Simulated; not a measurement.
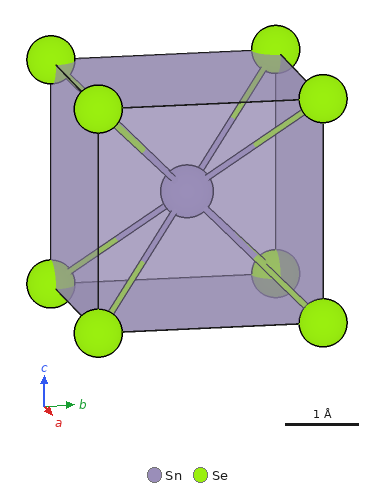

**Figure 1.** The structure as given in the input (polyhedral view of the cell of the calculation, seen slightly off an axis; polyhedra are completed across the faces of the cell).

**Run report: SnSe, geometry relaxation**

System: SnSe (Pm-3m, 2 atoms in the cell).
Method: DFT PBEsol, scalar-relativistic, plane waves, PAW, no spin polarisation.

Input file:
```yaml
crystal:
  lattice:
    - [3.1901482157, 0.0, 0.0]
    - [0.0, 3.1901482157, 0.0]
    - [0.0, 0.0, 3.1901482157]
  atoms:
    - { symbol: Sn, position: [0.5, 0.5, 0.5] }
    - { symbol: Se, position: [0.0, 0.0, 0.0] }
basis:
  ecutwfc: 420
kpoints:
  mp_grid: { grid: [14, 14, 14] }
hamiltonian:
  xc: pbesol
scf:
  occupations: { method: fermi_dirac, width: 0.1 }
output:
  forces: true
  stress: true
  eigenvalues: true
  write_density: true
  write_potential: true
  elf: true
  volumetric_format: npy
relax:
  adjacent_minimum: "off"
  f_tol: 0.002
  max_steps: 60
  cell: { stress_tol: 0.02505, p_target: 50.1 }
```

Machine: 1 thread of Intel Xeon (Granite Rapids), 192 GiB of memory available, shared host.

Launch command:
```bash
dft run input.yaml --threads 1 --pin off --max-ram 2560MiB --backend cpu --events-out ev --progress --plain --runs-dir out
```

Output:
```
Engine: dft, x86_64-unknown-linux-gnu
Pseudopotentials: kind: paw
Pseudopotential: Sn, paw, valence charge 14, recommended cutoff 420 eV (normal), Sn.paw
Pseudopotential: Se, paw, valence charge 16, recommended cutoff 420 eV (normal), Se.paw
Functional definition: PBEsol
  exchange = pbesol_x
  correlation = pbesol_c
Crystal: 2 atoms, lattice volume = 32.466 Å³
Basis set: ecut = 420 eV, 619 PW (Γ), exchange–correlation on 48×48×48 points (8 copies of the dense FFT grid, shifted against one another)
Bands: 19, of which v1, the nominal top of the filled ones, is band 15 counted from 1 (14 counted from 0)
Symmetry: 48 space group operations
Space group: Pm-3m (ITA 221), of the structure as read, at distance tolerance 3.2e-5 Å
k-points: 120 of 2744
Non-local potential: Sn, projectors of the file, l = 0: 2, l = 1: 2, l = 2: 2, l = 3: 2
Non-local potential: Se, projectors of the file, l = 0: 2, l = 1: 2, l = 2: 3, l = 3: 1
PAW form: soft (Blöchl's): semilocal exchange-correlation on the pseudo side does not see the compensation charge
PAW frozen core: Sn, regenerated for the run's functional, and the local potential with it (the file was generated under x = pbe(κ = 0.804, μ = 0.2195149727645171), c = pbe(β = 0.06672455060314922))
PAW frozen core: Se, regenerated for the run's functional, and the local potential with it (the file was generated under x = pbe(κ = 0.804, μ = 0.2195149727645171), c = pbe(β = 0.06672455060314922))
PAW one-centre angular grid: Sn, 590 points (default); XC on 64 Gauss nodes
PAW one-centre angular grid: Se, 590 points (default); XC on 64 Gauss nodes
Initial density: superposition of atomic densities (neutral atoms: chi_scale 0, normalization atom), corrected by the library's trained network
Initial wavefunctions: pseudopotential atomic-orbital guess
Functional: x = pbesol(κ = 0.804, μ = 0.12345679012345678), c = pbesol(β = 0.046)
SCF iter   1: F=—  HF=-11372.914888 eV  |F-HF|=—  |Δ(HF+E_count)|=         —  Δρ=2.70e-3  dr2=1.46e-3  ethr=1.77e-3  ⟨swp⟩=5.2  Hψ=10744  notcnv=0
preconditioner: auto → none  [metal: Δε(μ)=0.060 eV  Ē_g=19.417 eV  σ=0.100 eV  W_gap=0.15  n_scr=6 (ndim 8)  ℏωp=29.1 eV  f_vac=0.000  D(μ)=0.62/eV (n_scr^D=0)  sad-step TF]
SCF iter   2: F=—  HF=-11372.912955 eV  |F-HF|=—  |Δ(HF+E_count)|=   1.93e-3  Δρ=1.52e-3  dr2=4.73e-4  ethr=4.87e-6  ⟨swp⟩=2.4  Hψ=4995  notcnv=0
SCF iter   3: F=—  HF=-11372.912777 eV  |F-HF|=—  |Δ(HF+E_count)|=   1.78e-4  Δρ=3.95e-4  dr2=2.25e-5  ethr=1.58e-6  ⟨swp⟩=2.0  Hψ=3500  notcnv=0
SCF iter   4: F=—  HF=-11372.912775 eV  |F-HF|=—  |Δ(HF+E_count)|=   2.07e-6  Δρ=1.25e-4  dr2=3.77e-6  ethr=7.51e-8  ⟨swp⟩=2.1  Hψ=3929  notcnv=0
SCF iter   5: F=—  HF=-11372.912774 eV  |F-HF|=—  |Δ(HF+E_count)|=   5.19e-7  Δρ=4.59e-5  dr2=3.87e-7  ethr=1.26e-8  ⟨swp⟩=2.0  Hψ=4054  notcnv=0
SCF iter   6: F=-11372.912774 eV  HF=-11372.912774 eV  |F-HF|=1.78e-8  |Δ(HF+E_count)|=   1.67e-7  Δρ=1.26e-5  dr2=2.85e-8  ethr=3.33e-10  ⟨swp⟩=8.4  Hψ=15840  notcnv=0
SCF 1 converged in 6 iterations: F = -11372.912774 eV  dr2 = 2.85e-8
  greatest PAW one-centre occupation: 1.000 electrons in one spin orbital (limit 2), on the Se atom at site 1 (counted from 0), in its partial waves of l = 2
relax step   1: F+E_penalty+E_count = -11372.91277381 eV  Δ(F+E_penalty+E_count) = +0.000e0 eV  max|allowed force component| = 1.114e-29 eV/Å  Δτ_max = 0.0000 Å  P = +48.975 GPa  Ω = 32.466 Å³  (6 SCF iters, dr2 threshold 1.00e-7 eV, accepted)
Crystal: 2 atoms, lattice volume = 31.964 Å³
Initial density: handed on by an earlier stage of this run
Initial wavefunctions: those handed on with the density
iter 1 solved again at ethr=2.14e-7 eV; its pass at ethr=3.10e-3 eV (dr2=6.41e-5 eV) is discarded
SCF iter   1: F=—  HF=-11372.753413 eV  |F-HF|=—  |Δ(HF+E_count)|=         —  Δρ=5.54e-4  dr2=6.25e-5  ethr=2.14e-7  ⟨swp⟩=3.0  Hψ=13677  notcnv=0
preconditioner: auto → none  [metal: Δε(μ)=0.066 eV  Ē_g=19.543 eV  σ=0.100 eV  W_gap=0.16  n_scr=6 (ndim 8)  ℏωp=29.4 eV  f_vac=0.000  D(μ)=0.60/eV (n_scr^D=0)]
SCF iter   2: F=—  HF=-11372.753412 eV  |F-HF|=—  |Δ(HF+E_count)|=   7.44e-7  Δρ=2.59e-4  dr2=1.01e-5  ethr=2.08e-7  ⟨swp⟩=2.5  Hψ=3446  notcnv=0
SCF iter   3: F=—  HF=-11372.753416 eV  |F-HF|=—  |Δ(HF+E_count)|=   3.67e-6  Δρ=7.63e-5  dr2=1.75e-6  ethr=3.38e-8  ⟨swp⟩=2.0  Hψ=4068  notcnv=0
SCF iter   4: F=-11372.753416 eV  HF=-11372.753416 eV  |F-HF|=2.70e-8  |Δ(HF+E_count)|=   2.66e-7  Δρ=8.75e-6  dr2=3.49e-8  ethr=6.67e-10  ⟨swp⟩=6.2  Hψ=14699  notcnv=0
SCF 2 converged in 4 iterations: F = -11372.753416 eV  dr2 = 3.49e-8
relax step   2: F+E_penalty+E_count = -11372.75341552 eV  Δ(F+E_penalty+E_count) = +1.594e-1 eV  max|allowed force component| = 6.409e-30 eV/Å  Δτ_max = 0.0000 Å  P = +52.985 GPa  Ω = 31.964 Å³  energy of the carried Pulay correction = +3.640e-4 eV  (4 SCF iters, dr2 threshold 2.00e-7 eV, rejected (line search))
Crystal: 2 atoms, lattice volume = 32.324 Å³
iter 1 solved again at ethr=1.39e-7 eV; its pass at ethr=3.10e-3 eV (dr2=4.18e-5 eV) is discarded
SCF iter   1: F=—  HF=-11372.868837 eV  |F-HF|=—  |Δ(HF+E_count)|=         —  Δρ=3.97e-4  dr2=3.35e-5  ethr=1.39e-7  ⟨swp⟩=3.0  Hψ=12911  notcnv=0
preconditioner: auto → none  [metal: Δε(μ)=0.059 eV  Ē_g=19.473 eV  σ=0.100 eV  W_gap=0.14  n_scr=6 (ndim 8)  ℏωp=29.2 eV  f_vac=0.000  D(μ)=0.62/eV (n_scr^D=0)]
SCF iter   2: F=—  HF=-11372.868837 eV  |F-HF|=—  |Δ(HF+E_count)|=   2.04e-7  Δρ=1.83e-4  dr2=5.23e-6  ethr=1.12e-7  ⟨swp⟩=2.3  Hψ=3193  notcnv=0
SCF iter   3: F=—  HF=-11372.868837 eV  |F-HF|=—  |Δ(HF+E_count)|=   8.85e-8  Δρ=5.77e-5  dr2=9.54e-7  ethr=1.74e-8  ⟨swp⟩=2.0  Hψ=4091  notcnv=0
SCF iter   4: F=—  HF=-11372.868837 eV  |F-HF|=—  |Δ(HF+E_count)|=   5.99e-7  Δρ=6.09e-6  dr2=1.55e-8  ethr=3.18e-9  ⟨swp⟩=2.8  Hψ=4169  notcnv=0
SCF iter   5: F=—  HF=-11372.868837 eV  |F-HF|=—  |Δ(HF+E_count)|=   1.46e-9  Δρ=1.45e-6  dr2=2.90e-10  ethr=5.16e-11  ⟨swp⟩=2.0  Hψ=4087  notcnv=0
SCF iter   6: F=—  HF=-11372.868837 eV  |F-HF|=—  |Δ(HF+E_count)|=  1.27e-11  Δρ=3.92e-7  dr2=2.72e-11  ethr=1.00e-12  ⟨swp⟩=2.0  Hψ=4054  notcnv=0
SCF iter   7: F=-11372.868837 eV  HF=-11372.868837 eV  |F-HF|=3.64e-12  |Δ(HF+E_count)|=  3.64e-12  Δρ=4.68e-8  dr2=2.53e-13  ethr=1.00e-12  ⟨swp⟩=5.1  Hψ=8907  notcnv=0
SCF 3 converged in 7 iterations: F = -11372.868837 eV  dr2 = 2.53e-13
relax step   3: F+E_penalty+E_count = -11372.86883741 eV  Δ(F+E_penalty+E_count) = +4.394e-2 eV  max|allowed force component| = 1.262e-29 eV/Å  Δτ_max = 0.0000 Å  P = +50.083 GPa  Ω = 32.324 Å³  energy of the carried Pulay correction = +1.027e-4 eV  (7 SCF iters, accepted)
Initial wavefunctions: pseudopotential atomic-orbital guess (no wavefunctions were taken with the density)
iter 1 solved again at ethr=3.78e-8 eV; its pass at ethr=3.10e-3 eV (dr2=1.14e-5 eV) is discarded
SCF iter   1: F=—  HF=-11372.868744 eV  |F-HF|=—  |Δ(HF+E_count)|=         —  Δρ=5.87e-6  dr2=1.45e-9  ethr=3.78e-8  ⟨swp⟩=3.0  Hψ=16509  notcnv=0
eigensolver tolerance schedule: the retry pair's looser diagonalisation over-reported the residual by 7831.33 of it (diagonalisation noise at 0.11 of the residual, at the tolerance the schedule requests for it); recorded, not acted on — ethr = c·dr2/N_el stays at c = 1.0e-1
preconditioner: auto → none  [metal: Δε(μ)=0.058 eV  Ē_g=19.474 eV  σ=0.100 eV  W_gap=0.14  n_scr=6 (ndim 8)  ℏωp=29.2 eV  f_vac=0.000  D(μ)=0.62/eV (n_scr^D=0)]
SCF iter   2: F=—  HF=-11372.868748 eV  |F-HF|=—  |Δ(HF+E_count)|=   4.61e-6  Δρ=2.88e-6  dr2=4.00e-10  ethr=4.83e-12  ⟨swp⟩=2.7  Hψ=4311  notcnv=0
SCF iter   3: F=—  HF=-11372.868748 eV  |F-HF|=—  |Δ(HF+E_count)|=  6.09e-10  Δρ=7.40e-7  dr2=3.56e-11  ethr=1.33e-12  ⟨swp⟩=2.3  Hψ=3068  notcnv=0
SCF iter   4: F=-11372.868748 eV  HF=-11372.868748 eV  |F-HF|=7.28e-12  |Δ(HF+E_count)|=  5.09e-11  Δρ=1.13e-7  dr2=4.94e-12  ethr=1.00e-12  ⟨swp⟩=4.4  Hψ=10208  notcnv=0
SCF 4 converged in 4 iterations: F = -11372.868748 eV  dr2 = 4.94e-12
relax step   4: F+E_penalty+E_count = -11372.86874814 eV  Δ(F+E_penalty+E_count) = +8.927e-5 eV  max|allowed force component| = 1.315e-29 eV/Å  Δτ_max = 0.0000 Å  P = +50.084 GPa  Ω = 32.324 Å³  stress off target by 1.62e-2 GPa  SCF on the basis re-selected at this cell (its energy is not comparable with the rows above)  (4 SCF iters)
```

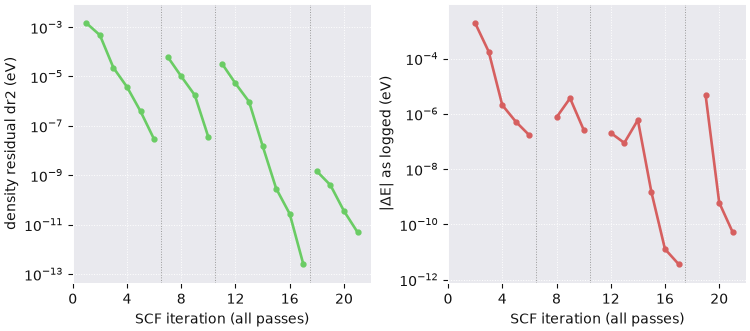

**Figure 2.** Convergence of the self-consistent field: density residual dr2 and size of the energy change against the SCF iteration. The dotted lines part the SCF passes of the relaxation: geometry steps, rejected trials and re-solves on a re-selected basis. The passes take 6, 4, 7 and 4 iterations.

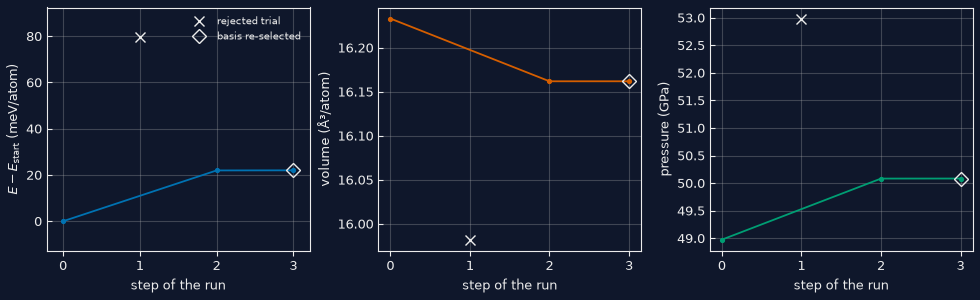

**Figure 3.** Progress of the relaxation, step by step (the first geometry is step 0 here and step 1 in the log). The atoms keep their places relative to the cell (all moves are under 0.005 Å). The volume changes by −0.4 %, with a = b = c 3.190 → 3.185 Å (−0.1 %). Among the contacts that change: Sn1–Se2 2.763 → 2.759 Å. The space group stays Pm-3m (No. 221). The energy rises by 22.0 meV per atom in 2 geometry steps. With the target pressure of 50.1 GPa, the enthalpy E + pV changes by −0.3 meV per atom. All forces vanish by symmetry, so only the cell relaxes. The pressure goes from 48.98 to 50.08 GPa. The line search rejected the trial step at point 1 (counted from 0) and went back. A last SCF at the same geometry on a re-selected plane-wave basis shifts the energy by +0.0 meV per atom. (Atoms are counted from 1 in the order of the input.)

```
basis re-selected at this cell: Δ(F+E_penalty+E_count) = +8.927e-5 eV, ΔP = +0.001 GPa vs the last step (what re-selecting the basis moved, of the pressure what is left beyond the Pulay correction that the steps carried, after the strain that the cell walked since its last selection, with what the two solves' SCF thresholds leave and, on support functions, any second-order correction that the steps lacked; it is no measure of the basis error at this ecutwfc). This SCF's stress stands 1.62e-2 GPa from its target on what of the cell is left free (relax.cell.stress_tol is 2.51e-2 GPa) and its largest allowed force component is 1.31e-29 eV/Å (relax.f_tol is 2.00e-3 eV/Å): within both
SCF converged after 4 iterations
Free energy (F): -11372.868748 eV
Harris-Foulkes:  -11372.868748 eV  (|F-HF|=7.28e-12)
Internal energy: -11372.848372 eV  (E = F + TS)
E sigma→0 (E₀):  -11372.858560 eV
Entropy (-TS):   -0.020376 eV (-10.188 meV/atom)
Fermi energy:    18.393157 eV
--- Per-component energies (eV) ---
  E_band       = -227.566644
  E_kinetic    = 320.021410
  E_local      = -2292.481275  (includes V_loc(G=0)·N_el)
  E_nonlocal   = -622.298293
  E_hartree    = 1353.509497
  E_xc         = -490.294207
  E_vxc        = -204.971158  (∫ρ·V_xc dr)
  E_paw        = -5931.963510  (= ΣΔE_a)
  E_vpaw       = -134.855699  (= ΣTr[D̂ρ^β])
  E_aug_tail   = -0.000651  (compensation charges beyond the density's cutoff)
  E_ewald      = -3710.634634
  E_core_change = 1.293290  (= ΣΔE_core)
  E_smearing   = -0.020376  (= −TS)
  E_closure    = 0.000000  (closes the sum)
  Σ components = -11372.868748   (vs F -11372.868748, Δ=0.00e0)
--- Forces (eV/Å), atoms counted from 1 ---
  atom   1  Sn     0.00000000    -0.00000000    -0.00000000
  atom   2  Se    -0.00000000    -0.00000000    -0.00000000
  max |Σ_I F_I| component: 2.42e-29 eV/Å
--- Stress (GPa, compression-positive) ---
       50.083802      -0.000000      -0.000000
       -0.000000      50.083802      -0.000000
       -0.000000      -0.000000      50.083802
  P = ⅓ Tr σ = 50.0838 GPa (500.838 kbar)
--- Band table (eV; the first three rows and the last of 120) ---
  k-point 0: bands = ["-30.2883", "-30.2883", "-30.2836", "-30.2836", "-30.2836", "-3.8537", "-3.8537", "-3.5620", "-3.5620", "-3.5620", "0.3889", "13.9313", "14.7485", "14.7485", "14.7485", "21.3417", "21.3417", "27.8954", "27.8954"]
  k-point 1: bands = ["-30.2883", "-30.2879", "-30.2837", "-30.2837", "-30.2836", "-3.8528", "-3.8419", "-3.5673", "-3.5673", "-3.5616", "0.4570", "13.0022", "14.8251", "14.8251", "15.3930", "21.3927", "21.7805", "27.4726", "27.4726"]
  k-point 2: bands = ["-30.2882", "-30.2870", "-30.2840", "-30.2840", "-30.2836", "-3.8500", "-3.8087", "-3.5822", "-3.5822", "-3.5604", "0.6596", "11.6192", "15.0509", "15.0509", "16.0648", "21.5444", "22.8709", "26.4241", "26.4241"]
  k-point 119: bands = ["-30.2871", "-30.2871", "-30.2871", "-30.2779", "-30.2779", "-3.8009", "-3.8009", "-3.8009", "-3.4351", "-3.4351", "5.5060", "12.9373", "12.9373", "12.9373", "14.7501", "15.1606", "15.1606", "15.1606", "37.6192"]
--- Relaxed structure (3 steps of the walk, 2 accepted, 1 SCFs on fresh bases) ---
  F+E_penalty+E_count = -11372.86874814 eV   max|allowed force component| = 1.315e-29 eV/Å   (the final SCF, on the basis selected at the relaxed cell)
  cell:  # Å, volume = 32.3238 Å³
    - [3.1854751906034866, -3.851859888774472e-34, -1.283953296258157e-34]
    - [-3.851859888774472e-34, 3.1854751906034866, 0.0]
    - [-6.419766481290786e-35, 0.0, 3.1854751906034866]
  atoms:
    - { symbol: Sn, position: [0.49999999999999994, 0.49999999999999994, 0.49999999999999994] }
    - { symbol: Se, position: [-7.31511930420656e-99, -2.1448149725967046e-49, 1.7158519780773636e-48] }
```

Trajectory as extended XYZ (Å, eV, eV/Å), 4 frames, from step=1 to step=4:
```
2
Lattice="3.1901 0.0000 0.0000 0.0000 3.1901 0.0000 0.0000 0.0000 3.1901" Properties=species:S:1:pos:R:3:forces:R:3 step=1 energy=-11372.91277 pressure_GPa=48.98
Sn    1.5951    1.5951    1.5951    0.0000   0.0000   0.0000
Se    0.0000    0.0000    0.0000    0.0000   0.0000   0.0000
2
Lattice="3.1736 0.0000 0.0000 0.0000 3.1736 0.0000 0.0000 0.0000 3.1736" Properties=species:S:1:pos:R:3:forces:R:3 step=2 energy=-11372.75342 pressure_GPa=52.99 accepted=F
Sn    1.5868    1.5868    1.5868    0.0000   0.0000   0.0000
Se    0.0000    0.0000    0.0000    0.0000   0.0000   0.0000
2
Lattice="3.1855 0.0000 0.0000 0.0000 3.1855 0.0000 0.0000 0.0000 3.1855" Properties=species:S:1:pos:R:3:forces:R:3 step=3 energy=-11372.86884 pressure_GPa=50.08
Sn    1.5927    1.5927    1.5927    0.0000   0.0000   0.0000
Se    0.0000    0.0000    0.0000    0.0000   0.0000   0.0000
2
Lattice="3.1855 0.0000 0.0000 0.0000 3.1855 0.0000 0.0000 0.0000 3.1855" Properties=species:S:1:pos:R:3:forces:R:3 step=4 energy=-11372.86875 pressure_GPa=50.08
Sn    1.5927    1.5927    1.5927    0.0000   0.0000   0.0000
Se    0.0000    0.0000    0.0000    0.0000   0.0000   0.0000
```

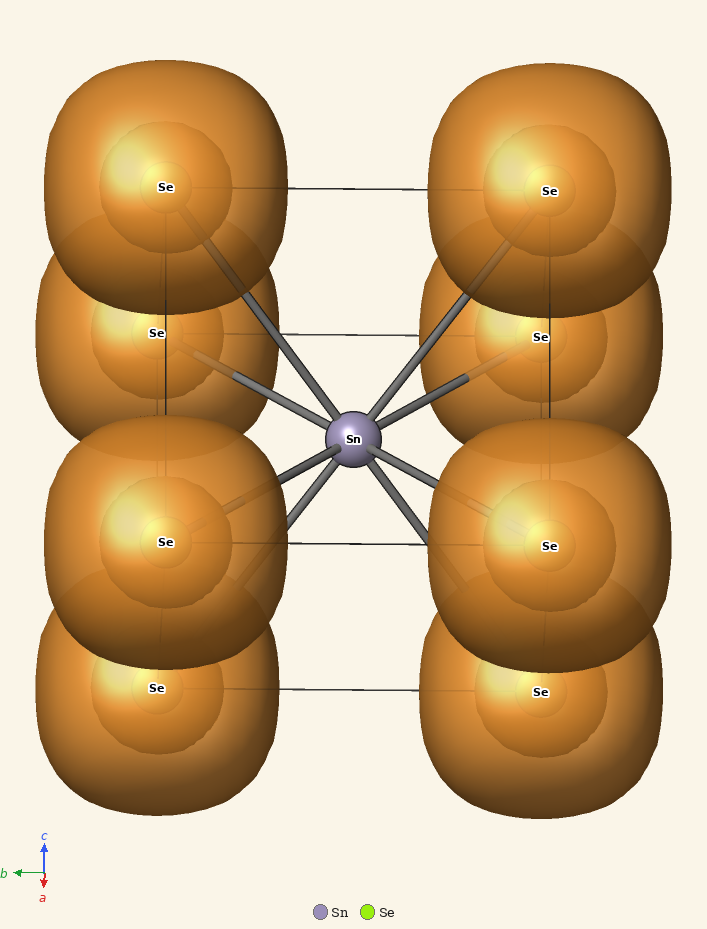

**Figure 4.** Isosurface of the electron localisation function at 0.65 (orange), seen at an oblique angle. Only the valence region is drawn (cores and ρ < 0.01 e/Å³ removed). Sticks mark near contacts. The outline is the cell set on symmetry axes. Profiles from the grid: Sn–Se (2.76 Å): the ELF peaks at about 0.80 in the valence shell of Se, 0.8 Å from its nucleus, and drops to about 0.30 between the two atoms; a polar contact without a shared pair, in a metal. The fields are those of the smooth PAW valence density.

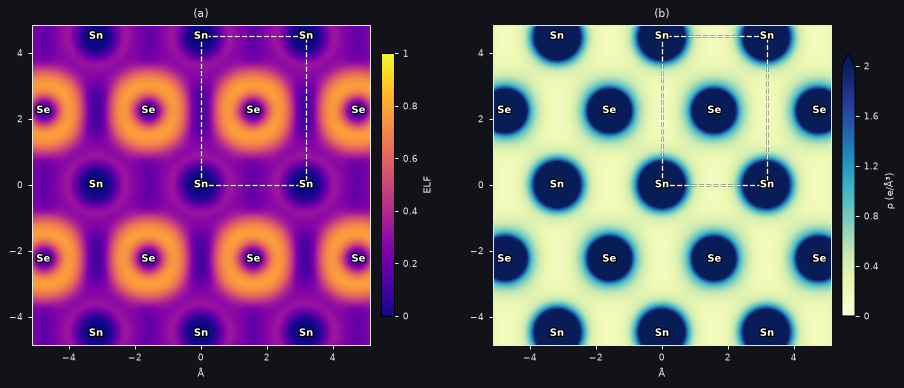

**Figure 5.** (a) ELF; (b) valence pseudo-density on the (101̄) plane of the conventional cell. The plane passes through Sn and Se nuclei. Sn–Se (2.76 Å): ρ is about 0.34 e/Å³ halfway; the ELF peaks at about 0.80 in the valence shell of Se, 0.8 Å from its nucleus, and drops to about 0.30 between the two atoms; no shared pair; the contact is polar. Away from the nuclei the density in this plane falls to 0.15 e/Å³ at its lowest.

Key numbers:

- outcome: converged
- space group (tolerance 0.01 Å): Pm-3m (221)
- electrons treated: 30
- free energy: −11372.8687 eV
- Fermi energy: 18.393 eV
- gap on the k-point mesh: none (metallic)
- pressure: 50.08 GPa
- final volume: 32.32 Å³
- largest force (length of the vector) at the end: under 0.001 eV/Å
- final cell: a = 3.185 Å, b = 3.185 Å, c = 3.185 Å, α = 90.00°, β = 90.00°, γ = 90.00°
- wall time: 12 s
- peak memory: 0.44 GiB

Remarks:

The cell was relaxed to the target pressure of the input; what is minimised is then the enthalpy E + pV.
